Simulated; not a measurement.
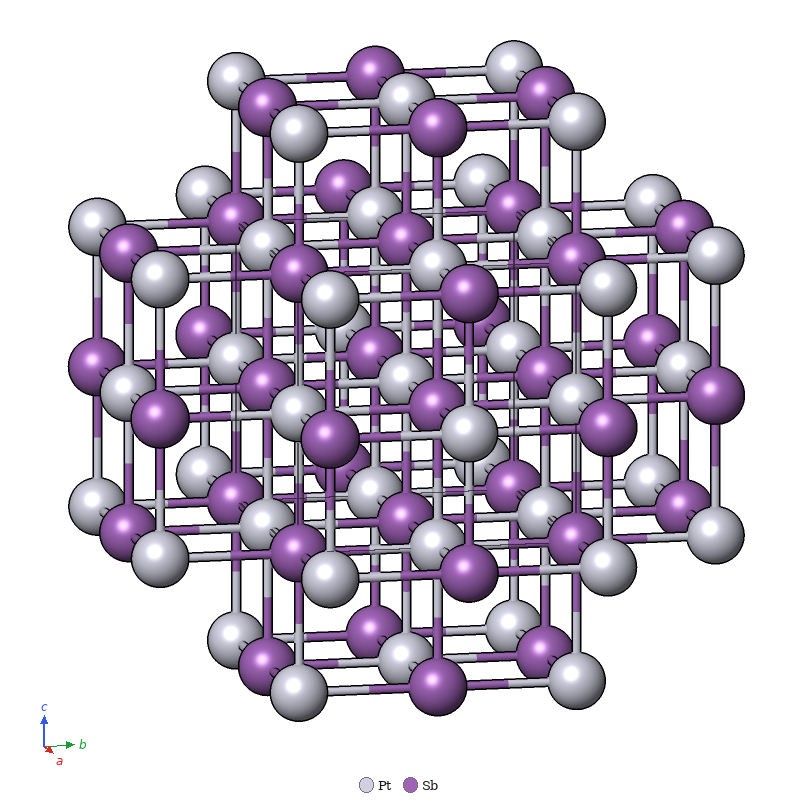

The crystal in a ball-and-stick representation, seen slightly off an axis. The edges of the conventional unit cell are marked. Bonded atoms from the next cells complete the picture.

SbPt, rock salt (NaCl type), space group Fm-3m (No. 225), a = 5.549 Å, b = 5.549 Å, c = 5.549 Å, α = 90.00°, β = 90.00°, γ = 90.00°. The initial geometry was a structure type filled with these elements by a generator (whether the compound takes this form wasn't checked). Earlier steps of the study, as a rule a relaxation of our own, may have changed the cell and positions, so they can lie some per cent off the listed ones. A calculation with the program used it as input.

This one geometry was computed with an electronic-structure code (DFT, plane waves, PAW) at five levels of theory: LDA, PBE with spin-orbit coupling, PBE, PBEsol and r2SCAN.

### Which level gives the highest pressure at this volume, and what does that say about its equilibrium volume?

Highest: PBE with spin-orbit coupling (-0.1 GPa) and PBE (0.0 GPa), which points to the largest equilibrium volume. Lowest, with the smallest volume: LDA (-7.9 GPa). Levels within 0.5 GPa of each other can't be told apart.

### How does the band gap change with the level of theory?

All levels give a metal.

### Collect the results in a table.

| level | cutoff (eV) | k-mesh of the run's cell | gap (eV) | pressure (GPa) |
| --- | --- | --- | --- | --- |
| LDA | 420 | 12×12×12 | metal | -7.9 |
| PBE with spin-orbit coupling | 420 | 12×12×12 | metal | -0.1 |
| PBE | 420 | 12×12×12 | metal | 0.0 |
| PBEsol | 420 | 12×12×12 | metal | -5.3 |
| r2SCAN | 500 | 12×12×12 | metal | -3.1 |

Gaps are taken on the k-mesh, the band path or extra points of each run.

Wall-clock times with 2 atoms in the input: PBE single point, 1.4 s; LDA single point, 1.9 s; PBEsol single point, 1.9 s; r2SCAN single point, 4.6 s; PBE single point with spin-orbit coupling, 15 s. They ran on 2 threads of Arm Neoverse V2. Launch command: `dft run input.yaml --threads 2 --pin off --max-ram 2662MiB --backend cpu --events-out ev --progress --plain --runs-dir out`. Each time covers all that its run computed. The hosts were shared, so the times are rough. The program was a development build.
